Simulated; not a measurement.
## Geometry relaxation, with input and output: ZrSeS (part 3 of 3)

ZrSeS (P6₃/mmc, 6 atoms in the cell); DFT, PBEsol, plane waves, PAW, no spin polarisation; cutoff 420 eV, 6×6×2 k-mesh, Fermi–Dirac smearing of 0.03 eV. The structure was built on a prototype by a generator; it need not be a known phase.

Geometry of the input (Å; fractional positions):
```
4.2303  0.0000  0.0000
-2.1151  3.6635  0.0000
0.0000  0.0000  9.7990
Zr 0.0000  0.0000  0.0000
Zr 0.0000  0.0000  0.5000
Se 0.6667  0.3333  0.2500
Se 0.3333  0.6667  0.7500
S  0.3333  0.6667  0.2500
S  0.6667  0.3333  0.7500
```

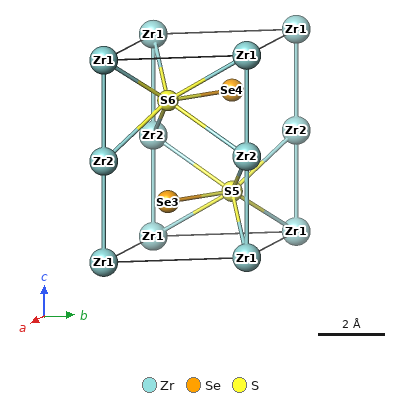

Figure 1. The geometry at step 9 of the log (ball-and-stick view of the cell of the calculation, seen slightly off an axis; atoms are numbered from 1 in the order of the input).

What the program printed, continued
```
--- Stress (GPa, compression-positive) ---
        0.002470      -0.000000       0.000000
        0.000000       0.002470       0.000000
        0.000000       0.000000      -0.003175
  P = ⅓ Tr σ = 0.0006 GPa (0.006 kbar)
--- Band table (eV; the first three rows and the last of 14) ---
  k-point 0: bands = ["-35.9177", "-35.8500", "-34.6212", "-34.6212", "-34.6212", "-34.6212", "-34.5646", "-34.5646", "-34.5644", "-34.5644", "-34.5442", "-34.5442", "-14.2497", "-13.9750", "-13.9750", "-13.8903", "-13.8903", "-13.5591", "-2.5515", "-1.1566", "2.5223", "3.6767", "6.0613", "7.1438", "7.1438", "8.7241", "8.7241", "10.1658", "10.1658", "10.8598", "11.5955", "11.7902", "11.7902", "12.1841", "13.2746", "13.2746", "15.4086", "15.9981", "15.9981", "16.6490", "16.6490"]
  k-point 1: bands = ["-35.8840", "-35.8840", "-34.6212", "-34.6212", "-34.6212", "-34.6212", "-34.5645", "-34.5645", "-34.5645", "-34.5645", "-34.5442", "-34.5442", "-13.9329", "-13.9329", "-13.9329", "-13.9329", "-13.9141", "-13.9141", "-1.9439", "-1.9439", "3.0250", "3.0250", "7.7803", "7.7803", "7.7803", "7.7803", "8.3601", "8.3601", "10.8857", "10.8857", "10.8857", "10.8857", "12.8805", "12.8805", "14.1014", "14.1014", "15.0964", "15.0964", "15.0964", "15.0964", "17.0142"]
  k-point 2: bands = ["-35.9174", "-35.8499", "-34.6212", "-34.6212", "-34.6212", "-34.6211", "-34.5646", "-34.5646", "-34.5643", "-34.5643", "-34.5442", "-34.5442", "-14.2457", "-13.9873", "-13.9774", "-13.8972", "-13.8918", "-13.5584", "-2.3208", "-1.0242", "1.8781", "3.0743", "6.3329", "7.1265", "7.8983", "8.0640", "8.7325", "10.0596", "10.6658", "11.2387", "11.4620", "11.9573", "12.1129", "12.4662", "13.5459", "14.4904", "15.0664", "15.9406", "16.3411", "16.4511", "16.8238"]
  k-point 13: bands = ["-35.8831", "-35.8831", "-34.6212", "-34.6212", "-34.6209", "-34.6209", "-34.5645", "-34.5645", "-34.5642", "-34.5642", "-34.5441", "-34.5441", "-13.9592", "-13.9592", "-13.9585", "-13.9585", "-13.9027", "-13.9027", "-0.2867", "-0.2867", "0.0081", "0.0081", "6.5093", "6.5093", "9.7096", "9.7096", "9.8711", "9.8711", "11.1565", "11.1565", "11.3673", "11.3673", "13.8581", "13.8581", "15.3033", "15.3033", "15.3082", "15.3082", "15.9775", "15.9775", "16.6406"]
--- Relaxed structure (14 steps of the walk, 13 accepted, 1 SCFs on fresh bases) ---
  F+E_penalty+E_count = -20878.01139093 eV   max|allowed force component| = 1.804e-16 eV/Å   (the final SCF, on the basis selected at the relaxed cell)
  cell:  # Å, volume = 108.1251 Å³
    - [4.48444032614986, -3.0601909483947314e-9, -3.2291147618156796e-34]
    - [-2.2422201604247265, 3.8836392457312474, 3.3227614744352317e-34]
    - [-7.479942859019721e-34, 5.748133428606292e-34, 6.208398333195658]
  atoms:
    - { symbol: Zr, position: [2.012575793640227e-34, 1.815775852372246e-34, 1.9417534761104467e-36] }
    - { symbol: Zr, position: [1.2050531362880345e-34, -3.719168923379421e-35, 0.5] }
    - { symbol: Se, position: [0.6666666666666666, 0.33333333333333337, 0.25] }
    - { symbol: Se, position: [0.33333333333333337, 0.6666666666666667, 0.7499999999999999] }
    - { symbol: S, position: [0.33333333333333337, 0.6666666666666667, 0.25] }
    - { symbol: S, position: [0.6666666666666666, 0.33333333333333337, 0.7499999999999999] }
```

File rho_z.tsv
```
# z_ang	rho[e/angstrom^3]
# format = dft-planar-average/11
# lattice	4.484440326	-0.000000003	-0.000000000
# lattice	-2.242220160	3.883639246	0.000000000
# lattice	-0.000000000	0.000000000	6.208398333
# sites	6
# site	40	0.000000000	0.000000000	0.000000000
# site	40	0.000000000	0.000000000	3.104199167
# site	34	2.242220164	1.294546413	1.552099583
# site	34	0.000000002	2.589092829	4.656298750
# site	16	0.000000002	2.589092829	1.552099583
# site	16	2.242220164	1.294546413	4.656298750
0.000000	5.368010e-1
0.137964	5.301373e-1
0.275929	5.061741e-1
0.413893	4.627497e-1
0.551858	4.148055e-1
0.689822	3.865478e-1
0.827786	3.979702e-1
0.965751	4.649427e-1
1.103715	6.086720e-1
1.241680	8.544165e-1
1.379644	1.163045e0
1.517608	1.362828e0
1.655573	1.290307e0
1.793537	1.008768e0
1.931502	7.184030e-1
2.069466	5.253555e-1
2.207431	4.234850e-1
2.345395	3.862692e-1
2.483359	3.968236e-1
2.621324	4.378126e-1
2.759288	4.864066e-1
2.897253	5.207333e-1
3.035217	5.352166e-1
3.173181	5.352166e-1
3.311146	5.207333e-1
3.449110	4.864066e-1
3.587075	4.378126e-1
3.725039	3.968236e-1
3.863003	3.862692e-1
4.000968	4.234850e-1
4.138932	5.253555e-1
4.276897	7.184030e-1
4.414861	1.008768e0
4.552825	1.290307e0
4.690790	1.362828e0
4.828754	1.163045e0
4.966719	8.544165e-1
5.104683	6.086720e-1
5.242647	4.649427e-1
5.380612	3.979702e-1
5.518576	3.865478e-1
5.656541	4.148055e-1
5.794505	4.627497e-1
5.932470	5.061741e-1
6.070434	5.301373e-1
```

Trajectory as extended XYZ (Å, eV, eV/Å), 14 of the 15 frames kept, from step=1 to step=15
```
6
Lattice="4.2303 0.0000 0.0000 -2.1151 3.6635 0.0000 0.0000 0.0000 9.7990" Properties=species:S:1:pos:R:3:forces:R:3 step=1 energy=-20870.14469 pressure_GPa=-6.72
Zr    0.0000    0.0000    0.0000    0.0000   0.0000   0.0000
Zr    0.0000    0.0000    4.8995    0.0000   0.0000   0.0000
Se    2.1151    1.2212    2.4498    0.0000   0.0000   0.0000
Se    0.0000    2.4424    7.3493    0.0000   0.0000   0.0000
S     0.0000    2.4424    2.4498    0.0000   0.0000   0.0000
S     2.1151    1.2212    7.3493    0.0000   0.0000   0.0000
6
Lattice="4.2328 0.0000 0.0000 -2.1164 3.6657 0.0000 0.0000 0.0000 9.3197" Properties=species:S:1:pos:R:3:forces:R:3 step=2 energy=-20871.09483 pressure_GPa=-6.56
Zr    0.0000    0.0000    0.0000    0.0000   0.0000   0.0000
Zr    0.0000    0.0000    4.6598    0.0000   0.0000   0.0000
Se    2.1164    1.2219    2.3299    0.0000   0.0000   0.0000
Se    0.0000    2.4438    6.9898    0.0000   0.0000   0.0000
S     0.0000    2.4438    2.3299    0.0000   0.0000   0.0000
S     2.1164    1.2219    6.9898    0.0000   0.0000   0.0000
6
Lattice="4.2416 0.0000 0.0000 -2.1208 3.6733 0.0000 0.0000 0.0000 8.8420" Properties=species:S:1:pos:R:3:forces:R:3 step=3 energy=-20872.19847 pressure_GPa=-6.46
Zr    0.0000    0.0000    0.0000    0.0000   0.0000   0.0000
Zr    0.0000    0.0000    4.4210    0.0000   0.0000   0.0000
Se    2.1208    1.2244    2.2105    0.0000   0.0000   0.0000
Se    0.0000    2.4489    6.6315    0.0000   0.0000   0.0000
S     0.0000    2.4489    2.2105    0.0000   0.0000   0.0000
S     2.1208    1.2244    6.6315    0.0000   0.0000   0.0000
6
Lattice="4.2590 0.0000 0.0000 -2.1295 3.6884 0.0000 0.0000 0.0000 8.3646" Properties=species:S:1:pos:R:3:forces:R:3 step=4 energy=-20873.41662 pressure_GPa=-6.36
Zr    0.0000    0.0000    0.0000    0.0000   0.0000   0.0000
Zr    0.0000    0.0000    4.1823    0.0000   0.0000   0.0000
Se    2.1295    1.2295    2.0912    0.0000   0.0000   0.0000
Se    0.0000    2.4589    6.2735    0.0000   0.0000   0.0000
S     0.0000    2.4589    2.0912    0.0000   0.0000   0.0000
S     2.1295    1.2295    6.2735    0.0000   0.0000   0.0000
6
Lattice="4.2816 0.0000 0.0000 -2.1408 3.7079 0.0000 0.0000 0.0000 7.8874" Properties=species:S:1:pos:R:3:forces:R:3 step=5 energy=-20874.71734 pressure_GPa=-5.74
Zr    0.0000    0.0000    0.0000    0.0000   0.0000   0.0000
Zr    0.0000    0.0000    3.9437    0.0000   0.0000   0.0000
Se    2.1408    1.2360    1.9718    0.0000   0.0000   0.0000
Se    0.0000    2.4720    5.9155    0.0000   0.0000   0.0000
S     0.0000    2.4720    1.9718    0.0000   0.0000   0.0000
S     2.1408    1.2360    5.9155    0.0000   0.0000   0.0000
6
Lattice="4.3095 0.0000 0.0000 -2.1547 3.7321 0.0000 0.0000 0.0000 7.4105" Properties=species:S:1:pos:R:3:forces:R:3 step=6 energy=-20876.04864 pressure_GPa=-4.67
Zr    0.0000    0.0000    0.0000    0.0000   0.0000   0.0000
Zr    0.0000    0.0000    3.7053    0.0000   0.0000   0.0000
Se    2.1547    1.2440    1.8526    0.0000   0.0000   0.0000
Se    0.0000    2.4881    5.5579    0.0000   0.0000   0.0000
S     0.0000    2.4881    1.8526    0.0000   0.0000   0.0000
S     2.1547    1.2440    5.5579    0.0000   0.0000   0.0000
6
Lattice="4.3499 0.0000 0.0000 -2.1750 3.7671 0.0000 0.0000 0.0000 6.9220" Properties=species:S:1:pos:R:3:forces:R:3 step=7 energy=-20877.23399 pressure_GPa=-2.38
Zr    0.0000    0.0000    0.0000    0.0000   0.0000   0.0000
Zr    0.0000    0.0000    3.4610    0.0000   0.0000   0.0000
Se    2.1750    1.2557    1.7305    0.0000   0.0000   0.0000
Se    0.0000    2.5114    5.1915    0.0000   0.0000   0.0000
S     0.0000    2.5114    1.7305    0.0000   0.0000   0.0000
S     2.1750    1.2557    5.1915    0.0000   0.0000   0.0000
6
Lattice="4.4431 0.0000 0.0000 -2.2216 3.8479 0.0000 0.0000 0.0000 6.3010" Properties=species:S:1:pos:R:3:forces:R:3 step=9 energy=-20877.97482 pressure_GPa=0.81
Zr    0.0000    0.0000    0.0000    0.0000   0.0000   0.0000
Zr    0.0000    0.0000    3.1505    0.0000   0.0000   0.0000
Se    2.2216    1.2826    1.5752    0.0000   0.0000   0.0000
Se    0.0000    2.5652    4.7257    0.0000   0.0000   0.0000
S     0.0000    2.5652    1.5752    0.0000   0.0000   0.0000
S     2.2216    1.2826    4.7257    0.0000   0.0000   0.0000
6
Lattice="4.5859 0.0000 0.0000 -2.2929 3.9715 0.0000 0.0000 0.0000 5.8199" Properties=species:S:1:pos:R:3:forces:R:3 step=10 energy=-20877.75603 pressure_GPa=2.12 accepted=F
Zr    0.0000    0.0000    0.0000    0.0000   0.0000   0.0000
Zr    0.0000    0.0000    2.9100    0.0000   0.0000   0.0000
Se    2.2929    1.3238    1.4550    0.0000   0.0000   0.0000
Se    0.0000    2.6477    4.3650    0.0000   0.0000   0.0000
S     0.0000    2.6477    1.4550    0.0000   0.0000   0.0000
S     2.2929    1.3238    4.3650    0.0000   0.0000   0.0000
6
Lattice="4.5171 0.0000 0.0000 -2.2585 3.9119 0.0000 0.0000 0.0000 6.1992" Properties=species:S:1:pos:R:3:forces:R:3 step=11 energy=-20878.00061 pressure_GPa=-1.48
Zr    0.0000    0.0000    0.0000    0.0000   0.0000   0.0000
Zr    0.0000    0.0000    3.0996    0.0000   0.0000   0.0000
Se    2.2585    1.3040    1.5498    0.0000   0.0000   0.0000
Se    0.0000    2.6079    4.6494    0.0000   0.0000   0.0000
S     0.0000    2.6079    1.5498    0.0000   0.0000   0.0000
S     2.2585    1.3040    4.6494    0.0000   0.0000   0.0000
6
Lattice="4.4850 0.0000 0.0000 -2.2425 3.8841 0.0000 0.0000 0.0000 6.1972" Properties=species:S:1:pos:R:3:forces:R:3 step=12 energy=-20878.01158 pressure_GPa=0.14
Zr    0.0000    0.0000    0.0000    0.0000   0.0000   0.0000
Zr    0.0000    0.0000    3.0986    0.0000   0.0000   0.0000
Se    2.2425    1.2947    1.5493    0.0000   0.0000   0.0000
Se    0.0000    2.5894    4.6479    0.0000   0.0000   0.0000
S     0.0000    2.5894    1.5493    0.0000   0.0000   0.0000
S     2.2425    1.2947    4.6479    0.0000   0.0000   0.0000
6
Lattice="4.4837 0.0000 0.0000 -2.2418 3.8830 0.0000 0.0000 0.0000 6.2108" Properties=species:S:1:pos:R:3:forces:R:3 step=13 energy=-20878.01183 pressure_GPa=-0.00
Zr    0.0000    0.0000    0.0000    0.0000   0.0000   0.0000
Zr    0.0000    0.0000    3.1054    0.0000   0.0000   0.0000
Se    2.2418    1.2943    1.5527    0.0000   0.0000   0.0000
Se    0.0000    2.5887    4.6581    0.0000   0.0000   0.0000
S     0.0000    2.5887    1.5527    0.0000   0.0000   0.0000
S     2.2418    1.2943    4.6581    0.0000   0.0000   0.0000
6
Lattice="4.4844 0.0000 0.0000 -2.2422 3.8836 0.0000 0.0000 0.0000 6.2084" Properties=species:S:1:pos:R:3:forces:R:3 step=14 energy=-20878.01184 pressure_GPa=-0.01
Zr    0.0000    0.0000    0.0000    0.0000   0.0000   0.0000
Zr    0.0000    0.0000    3.1042    0.0000   0.0000   0.0000
Se    2.2422    1.2945    1.5521    0.0000   0.0000   0.0000
Se    0.0000    2.5891    4.6563    0.0000   0.0000   0.0000
S     0.0000    2.5891    1.5521    0.0000   0.0000   0.0000
S     2.2422    1.2945    4.6563    0.0000   0.0000   0.0000
6
Lattice="4.4844 0.0000 0.0000 -2.2422 3.8836 0.0000 0.0000 0.0000 6.2084" Properties=species:S:1:pos:R:3:forces:R:3 step=15 energy=-20878.01139 pressure_GPa=0.00
Zr    0.0000    0.0000    0.0000    0.0000   0.0000   0.0000
Zr    0.0000    0.0000    3.1042    0.0000   0.0000   0.0000
Se    2.2422    1.2945    1.5521    0.0000   0.0000   0.0000
Se    0.0000    2.5891    4.6563    0.0000   0.0000   0.0000
S     0.0000    2.5891    1.5521    0.0000   0.0000   0.0000
S     2.2422    1.2945    4.6563    0.0000   0.0000   0.0000
```

Results in brief

| quantity | value |
| --- | --- |
| outcome | converged |
| space group (tolerance 0.01 Å) | P6₃/mmc (194) |
| electrons treated | 68 |
| free energy | −20878.0114 eV |
| Fermi energy | 14.088 eV |
| band gap | none (metallic) |
| pressure | 0.00 GPa |
| final volume | 108.13 Å³ |
| largest force (length of the vector) at the end | under 0.001 eV/Å |
| final cell | a = 4.484 Å, b = 4.484 Å, c = 6.208 Å, α = 90.00°, β = 90.00°, γ = 120.00° |
| hardware | 2 threads of Intel Xeon @ 2.70GHz, 189 GiB of memory available, shared host |
| wall time | 64 s (CPU time 2 min) |
| peak memory | 0.53 GiB |
